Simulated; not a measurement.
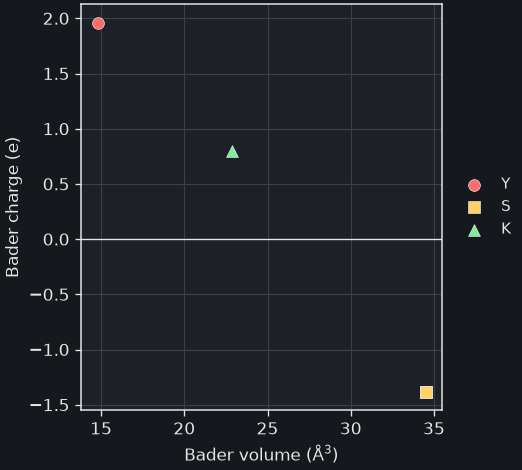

Write a caption with the findings.

Bader charges of the atoms (positive: electrons lost), against the volumes of their basins. System: KYS₂, space group R-3m, 4 atoms in the cell, a structure borrowed from another compound. Method: DFT with PBE, PAW plane waves, no spin polarisation, 7×7×4 k mesh.

The Bader charges are Y +1.96 e, K +0.80 e and S −1.38 e. Summed over the cell, Y gives up most (2.0 e) and S takes most (2.8 e). S has the largest basins, 34.5 Å³ on average, and Y the smallest, 14.8 Å³.

The structure was built from a prototype or by substitution, so it need not be a known phase. The atoms aren't at rest in this cell (largest force 0.4 eV/Å), so the relaxed material can differ.

The run behind this (4 atoms in its input) took 34 s of wall time on one thread (processor not recorded). The program was a development build.
